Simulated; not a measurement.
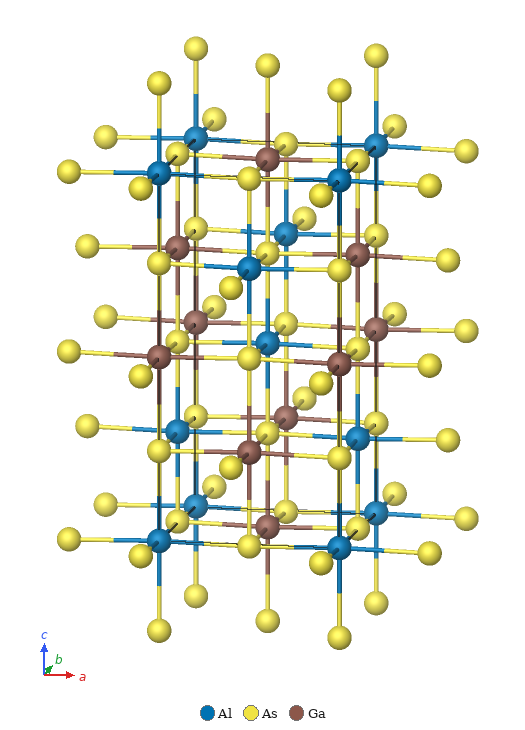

Ball-and-stick representation of a periodic structure, projected slightly off an axis. Lines trace the edges of the conventional unit cell. Some atoms of the next cells are drawn as well.

AlGaAs$_{2}$, space group I4_1/amd (No. 141), a = 5.274 Å, b = 5.274 Å, c = 10.736 Å, α = 90.00°, β = 90.00°, γ = 90.00°. Provenance: a structure type filled with these elements by a generator (whether the compound takes this form wasn't checked). Earlier steps of the study, as a rule a relaxation of our own, may have changed the cell and positions, so they can lie some per cent off the listed ones. It was the input of a calculation with the program.

This one geometry was computed with an electronic-structure code (DFT, plane waves, PAW) at three levels of theory: PBE, PBE with spin-orbit coupling and r2SCAN. It was relaxed beforehand with r2SCAN.

**Which level gives the highest pressure at this volume, and what does that say about its equilibrium volume?**

Highest: PBE (2.3 GPa) and PBE with spin-orbit coupling (2.3 GPa), which points to the largest equilibrium volume. Lowest, with the smallest volume: r2SCAN (-0.1 GPa). Levels within 0.5 GPa of each other can't be told apart.

**How does the band gap change with the level of theory?**

All levels give a metal, though semilocal functionals underestimate gaps and can close a small one.

**Collect the results in a table.**

| level | cutoff (eV) | k-mesh of the run's cell | gap (eV) | pressure (GPa) |
| --- | --- | --- | --- | --- |
| PBE | 420 | 8×8×8 | metal | 2.3 |
| PBE with spin-orbit coupling | 420 | 8×8×8 | metal | 2.3 |
| r2SCAN | 500 | 8×8×8 | metal | -0.1 |

Gaps are taken on the k-mesh, the band path or extra points of each run.

Run times: 3 timed runs behind this (inputs of 8 atoms) took 18 to 32 s of wall time each, on 2 threads of AMD EPYC 7R13 (Zen 3), plus one NVIDIA H100 GPU for one of the runs. Of these: PBE band structure, 18 s on 2 threads; r2SCAN single point, 27 s on 2 threads. The times give a sense of scale, and aren't a controlled comparison. The hosts were shared with other jobs. The program was a development build.
